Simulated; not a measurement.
System: V₂O₅, space group Pn-3m (No. 224) (one of a set of cubic test structures, which need not be the stable phase).

Method: equation of state of a cubic crystal from periodic Kohn-Sham density functional theory without spin, third-order Birch-Murnaghan fit to the free energies; pressure corrected for the finite basis (development build). Level: PBE.

| setting | value |
| --- | --- |
| structure type | cubic X2O5 |
| atoms in cell | 14 |
| space group number | 224 |
| lattice centring | simple cubic |
| k mesh | 11×11×11 |
| occupation method | Fermi–Dirac |
| occupation width | 0.06123 eV |
| wave cutoff | 700 eV |
| datasets | hard PAW |
| density tolerance | 1e−09 eV |
| bands | 70 |
| density cutoff ratio | 4 |
| search for lower states | default |

Describe the result: the energy above the lowest point and pressure against volume. The volume takes the values 8.0522, 8.2235, 8.3948, 8.5662, 8.7375, 8.9088, 9.0801 Å³/atom.

A third-order Birch–Murnaghan fit gives V0 = 8.57 Å³/atom, B0 = 231 GPa and B′ = 4.4. The energy above the lowest point is 24.8 meV/atom at volume 8.0522 Å³/atom and 20.0 meV/atom at 9.0801 Å³/atom; the lowest computed point is at volume 8.5662 Å³/atom (0.0 meV/atom), and no other minimum shows. The pressure falls from 16.4 GPa at volume 8.0522 Å³/atom to −11.8 GPa at 9.0801 Å³/atom, and changes sign near 8.57 Å³/atom.

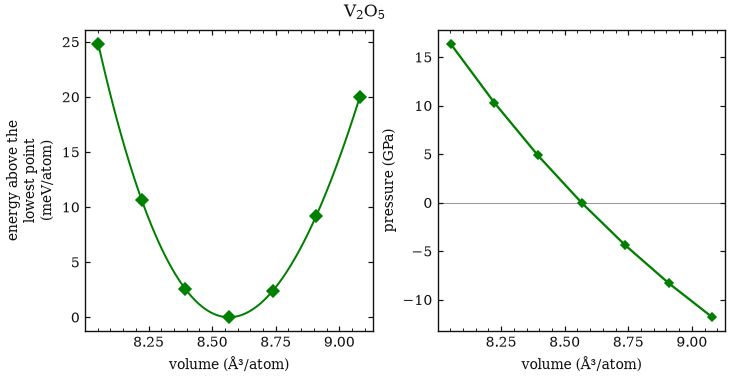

Caveats: cubic model structure, not the ambient form; modest k-mesh, values are not fully converged in k; no spin polarisation, a magnetic state may lie lower.
